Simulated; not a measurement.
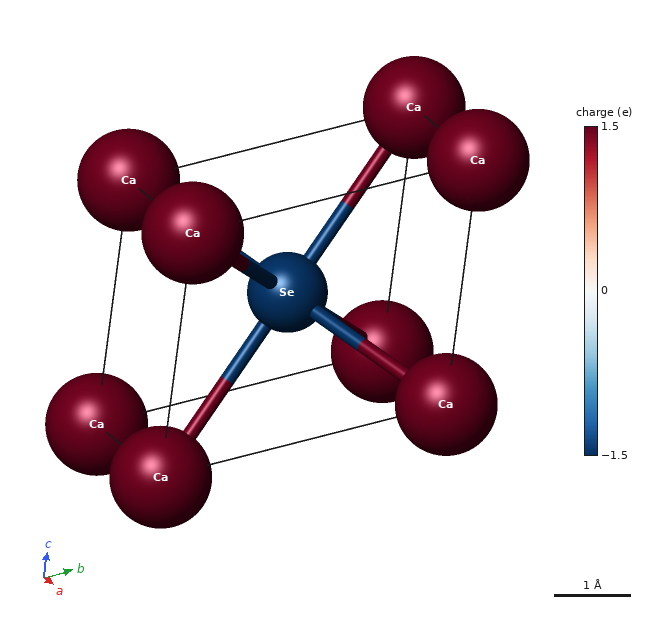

The crystal in a ball-and-stick representation, seen slightly off an axis. Thin lines show the simulation cell, with boundary atoms drawn in all their periodic places. The atoms of this CaSe cell are coloured by their Bader charge.

Level of theory and settings: DFT, PAW plane waves, PBE, an energy cutoff of 420 eV, k-grid 8×8×8, Fermi-Dirac smearing of 0.023 eV, no spin polarisation.

> What charges do the elements carry?

Most positive: Ca; most negative: Se. Charges: about Ca +1.4 e; Se -1.4 e.

The geometry is that of a generated cell, made by putting these elements into a known structure type (the compound may or may not exist in this form), without relaxation. It was run through an electronic-structure code as a DFT input.

The run behind this (2 atoms in its input) needed 8.8 s on one thread (processor not recorded). The program was a development build.
